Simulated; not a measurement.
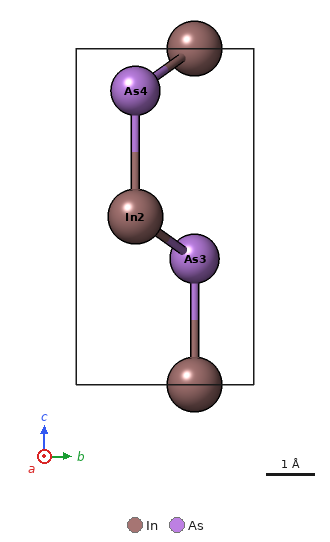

Figure 1. The structure as given in the input (ball-and-stick view of the cell of the calculation, along the a axis; atoms are numbered from 1 in the order of the input). Near neighbours in the crystal (not all of them lie inside the picture): In has 4 As at 2.63 to 2.64 Å; As has 4 In at 2.63 to 2.64 Å.

# Two runs on InAs

System: InAs (P6₃mc, 4 atoms in the cell).
Method of run A: DFT, r2SCAN, plane waves, PAW, no spin polarisation.

The structure was built on a prototype by a generator. The geometry comes from this level: r2SCAN (a point of a series of strains). Text and figures count atoms from 1; the logs count them from 0 in places.

## The input, run A
```yaml
crystal:
  lattice:
    - [4.2904986331, 0.0, 0.0]
    - [-2.1452493165, 3.7156808111, 0.0]
    - [0.0, 0.0, 7.0437743587]
  atoms:
    - { symbol: In, position: [0.3333333333, 0.6666666667, 0.0002344102] }
    - { symbol: In, position: [0.6666666667, 0.3333333333, 0.5002344102] }
    - { symbol: As, position: [0.3333333333, 0.6666666667, 0.3747655898] }
    - { symbol: As, position: [0.6666666667, 0.3333333333, 0.8747655898] }
kpoints:
  mp_grid: { grid: [12, 12, 4] }
  band_path:
    path:
      - [0.0, 0.0, 0.0]
      - [0.5, 0.0, 0.0]
      - [0.3333333333, 0.3333333333, 0.0]
      - [0.0, 0.0, 0.5]
      - [0.5, 0.0, 0.5]
      - [0.3333333333, 0.3333333333, 0.5]
      - [0.0, 0.0, -0.021566]
    npoints: 1
hamiltonian:
  xc: r2scan
scf:
  occupations: { method: fermi_dirac, width: 0.02 }
  n_extra_bands: 5
output:
  forces: true
  stress: true
  eigenvalues: true
```

Command:
```bash
dft run input.yaml --threads 2 --pin off --max-ram 2211MiB --backend cpu --events-out ev --progress --plain --runs-dir out
```

Hardware: 2 threads of Arm Neoverse N1, 54 GiB of memory available, shared host.

## Output, shortened to warnings, some set-up lines, iterations and results (run A)
```
Basis set: ecut = 500 eV, 2839 PW (Γ), exchange–correlation on 128×128×216 points (64 copies of the dense FFT grid, shifted against one another)
Symmetry: 12 space group operations
k-points: 57 of 576 (time reversal used)
Initial density: superposition of atomic densities (neutral atoms: chi_scale 0, normalization atom), corrected by the library's trained network
[...]
SCF iter   1: F=—  HF=-20954.309474 eV  |F-HF|=—  |Δ(HF+E_count)|=         —  Δρ=5.97e-3  dr2=2.21e-2  dr2_τ=1.61e-2  ethr=1.77e-3  ⟨swp⟩=6.6  Hψ=8301  notcnv=0
SCF iter   2: F=—  HF=-20954.323495 eV  |F-HF|=—  |Δ(HF+E_count)|=   1.40e-2  Δρ=2.47e-3  dr2=4.17e-3  dr2_τ=1.48e-4  ethr=3.95e-5  ⟨swp⟩=3.0  Hψ=4384  notcnv=0  defer=56
SCF iter   3: F=—  HF=-20954.323932 eV  |F-HF|=—  |Δ(HF+E_count)|=   4.38e-4  Δρ=8.61e-4  dr2=7.75e-4  dr2_τ=1.35e-5  ethr=7.45e-6  ⟨swp⟩=3.0  Hψ=3079  notcnv=0  defer=56
SCF iter   4: F=—  HF=-20954.324080 eV  |F-HF|=—  |Δ(HF+E_count)|=   1.47e-4  Δρ=2.26e-4  dr2=6.63e-5  dr2_τ=1.52e-6  ethr=1.38e-6  ⟨swp⟩=2.0  Hψ=3346  notcnv=0  defer=56
SCF iter   5: F=—  HF=-20954.324104 eV  |F-HF|=—  |Δ(HF+E_count)|=   2.40e-5  Δρ=6.59e-5  dr2=6.47e-6  dr2_τ=8.70e-8  ethr=1.18e-7  ⟨swp⟩=2.0  Hψ=3421  notcnv=0  defer=56
SCF iter   6: F=—  HF=-20954.324108 eV  |F-HF|=—  |Δ(HF+E_count)|=   4.72e-6  Δρ=1.05e-5  dr2=1.26e-7  dr2_τ=2.98e-9  ethr=1.16e-8  ⟨swp⟩=2.0  Hψ=2702  notcnv=0  defer=56
SCF iter   7: F=-20954.324109 eV  HF=-20954.324109 eV  |F-HF|=3.63e-9  |Δ(HF+E_count)|=   9.95e-8  Δρ=2.44e-6  dr2=6.79e-9  dr2_τ=1.77e-10  ethr=1.79e-10  ⟨swp⟩=8.8  Hψ=8113  …
SCF 1 converged in 7 iterations: F = -20954.324109 eV  dr2 = 6.79e-9
NSCF: frozen V_eff on 7 k-points
SCF converged after 7 iterations
Free energy (F): -20954.324109 eV
Harris-Foulkes:  -20954.324109 eV  (|F-HF|=3.63e-9)
Internal energy: -20954.324103 eV  (E = F + TS)
E sigma→0 (E₀):  -20954.324106 eV
Entropy (-TS):   -0.000006 eV (-0.001 meV/atom)
Fermi energy:    7.573782 eV
--- Per-component energies (eV) ---
  E_band       = -670.640264
  E_kinetic    = 692.906235
  E_local      = -6612.838079  (includes V_loc(G=0)·N_el)
  E_nonlocal   = -603.961608
  E_hartree    = 3199.933387
  E_xc         = -549.792810
  E_vxc        = -381.392005  (∫ρ·V_xc dr)
  E_paw        = -12066.308470  (= ΣΔE_a)
  E_vpaw       = -188.727422  (= ΣTr[D̂ρ^β])
  E_aug_tail   = 0.000002  (compensation charges beyond the density's cutoff)
  E_vtau       = 23.501454  (kinetic-family band-sum trace: ∫τ·v_τ [+ j·A + Jᵃ·Aᵃ] dr)
  E_ewald      = -5013.279036
  E_core_change = -0.983724  (= ΣΔE_core)
  E_smearing   = -0.000006  (= −TS)
  E_closure    = -0.000000  (closes the sum)
  Σ components = -20954.324109   (vs F -20954.324109, Δ=0.00e0)
--- Forces (eV/Å), atoms counted from 1 ---
  atom   1  In    -0.00000000     0.00000000     0.00372315
  atom   2  In     0.00000000    -0.00000000     0.00372315
  atom   3  As    -0.00000000     0.00000000    -0.00372532
  atom   4  As    -0.00000000    -0.00000000    -0.00372532
  max |Σ_I F_I| component: 4.33e-6 eV/Å
--- Stress (GPa, compression-positive) ---
        0.860494       0.000000      -0.000000
        0.000000       0.860494       0.000000
       -0.000000       0.000000       0.953653
  P = ⅓ Tr σ = 0.8915 GPa (8.915 kbar)
```

Run B used a changed input.

## The two runs side by side

```csv
quantity,run A,run B
outcome,converged,converged
free energy per atom (eV),−5238.5810,−5227.2130
gap on the mesh (eV),0.22,0.00
pressure (GPa),0.89,2.89
largest force (eV/Å),0.004,0.007
SCF iterations,7,7
irreducible k-points,57,57
plane waves at Γ,2839,2201
wall time (shared host),54 s,22 s
```

What was changed in the input?

The change (lines with − go, lines with + come):
```diff
-  xc: r2scan
+  xc: pbe
```

The total energies belong to different methods, so their difference says nothing on which is more stable or more accurate. The gap of 0.22 eV on the mesh closes. The pressure goes from 0.89 to 2.89 GPa. The functional changes from r2SCAN to PBE. The number of SCF iterations is the same. The default cutoff goes from 500 to 420 eV with the change. The plane waves at Γ go from 2839 to 2201. On the same kind of shared host run B took about 0.4 times as long.

## Output, shortened to warnings, some set-up lines, iterations and results (run B)
```
Basis set: ecut = 420 eV, 2201 PW (Γ), exchange–correlation on 60×60×96 points (8 copies of the dense FFT grid, shifted against one another)
Symmetry: 12 space group operations
k-points: 57 of 576 (time reversal used)
Initial density: superposition of atomic densities (neutral atoms: chi_scale 0, normalization atom), corrected by the library's trained network
[...]
SCF iter   1: F=—  HF=-20908.857857 eV  |F-HF|=—  |Δ(HF+E_count)|=         —  Δρ=2.17e-3  dr2=1.13e-2  ethr=1.77e-3  ⟨swp⟩=6.6  Hψ=7802  notcnv=0
SCF iter   2: F=—  HF=-20908.852213 eV  |F-HF|=—  |Δ(HF+E_count)|=   5.64e-3  Δρ=1.03e-3  dr2=1.96e-3  ethr=2.02e-5  ⟨swp⟩=2.0  Hψ=3579  notcnv=0  defer=56
SCF iter   3: F=—  HF=-20908.851854 eV  |F-HF|=—  |Δ(HF+E_count)|=   3.59e-4  Δρ=3.16e-4  dr2=2.05e-4  ethr=3.50e-6  ⟨swp⟩=3.0  Hψ=3018  notcnv=0  defer=56
SCF iter   4: F=—  HF=-20908.851895 eV  |F-HF|=—  |Δ(HF+E_count)|=   4.09e-5  Δρ=1.53e-4  dr2=3.71e-5  ethr=3.66e-7  ⟨swp⟩=2.0  Hψ=2168  notcnv=0  defer=56
SCF iter   5: F=—  HF=-20908.851934 eV  |F-HF|=—  |Δ(HF+E_count)|=   3.86e-5  Δρ=4.41e-5  dr2=3.54e-6  ethr=6.62e-8  ⟨swp⟩=2.0  Hψ=3422  notcnv=0  defer=56
SCF iter   6: F=—  HF=-20908.851936 eV  |F-HF|=—  |Δ(HF+E_count)|=   2.17e-6  Δρ=2.49e-5  dr2=5.54e-7  ethr=6.33e-9  ⟨swp⟩=2.0  Hψ=3422  notcnv=0  defer=56
SCF iter   7: F=-20908.851937 eV  HF=-20908.851937 eV  |F-HF|=2.19e-8  |Δ(HF+E_count)|=   6.20e-7  Δρ=6.07e-6  dr2=3.62e-8  ethr=1.79e-10  ⟨swp⟩=9.0  Hψ=8323  notcnv=0
SCF 1 converged in 7 iterations: F = -20908.851937 eV  dr2 = 3.62e-8
NSCF: frozen V_eff on 7 k-points
SCF converged after 7 iterations
Free energy (F): -20908.851937 eV
Harris-Foulkes:  -20908.851937 eV  (|F-HF|=2.19e-8)
Internal energy: -20908.851800 eV  (E = F + TS)
E sigma→0 (E₀):  -20908.851868 eV
Entropy (-TS):   -0.000136 eV (-0.034 meV/atom)
Fermi energy:    7.693977 eV
--- Per-component energies (eV) ---
  E_band       = -633.139576
  E_kinetic    = 693.590534
  E_local      = -6605.870701  (includes V_loc(G=0)·N_el)
  E_nonlocal   = -606.524432
  E_hartree    = 3193.834642
  E_xc         = -589.008019
  E_vxc        = -357.175298  (∫ρ·V_xc dr)
  E_paw        = -11981.594858  (= ΣΔE_a)
  E_vpaw       = -144.821177  (= ΣTr[D̂ρ^β])
  E_aug_tail   = 0.000070  (compensation charges beyond the density's cutoff)
  E_ewald      = -5013.279036
  E_smearing   = -0.000136  (= −TS)
  E_closure    = 0.000000  (closes the sum)
  Σ components = -20908.851937   (vs F -20908.851937, Δ=0.00e0)
--- Forces (eV/Å), atoms counted from 1 ---
  atom   1  In    -0.00000000     0.00000000     0.00693321
  atom   2  In     0.00000000    -0.00000000     0.00693321
  atom   3  As     0.00000000     0.00000000    -0.00693114
  atom   4  As     0.00000000    -0.00000000    -0.00693114
  max |Σ_I F_I| component: 4.13e-6 eV/Å
--- Stress (GPa, compression-positive) ---
        2.860042       0.000000      -0.000000
        0.000000       2.860042       0.000000
       -0.000000       0.000000       2.952312
  P = ⅓ Tr σ = 2.8908 GPa (28.908 kbar)
```
